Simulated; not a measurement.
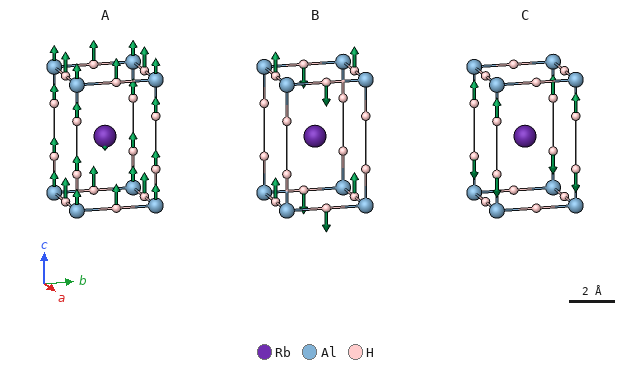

Modes of crystalline RbAlH4 (a generated structure), space group P4/mmm (No. 123), at the zone centre. The green arrows give the relative displacements of the atoms. The picture is a ball-and-stick view of the cell of the calculation, seen slightly off an axis. Only the shorter bonds are drawn.

The calculation used DFT PBE, scalar-relativistic, plane waves, PAW.

Frequencies are those without the non-analytic (LO–TO) term.

Question: Which are infrared-active and which Raman-active?

Answer: A is A₂u, infrared-active by symmetry (72 cm⁻¹). B is B₂u, silent by symmetry (neither infrared- nor Raman-active) (760 cm⁻¹). C is A₁g, Raman-active by symmetry (1618 cm⁻¹). The crystal has a centre of inversion, so no mode is both.

Timing: the PBE phonon run behind this needed 6.2 min (wall time) on one thread of Arm Neoverse V1, with a peak memory of 0.92 GiB. The host was shared, and the program was a development build.
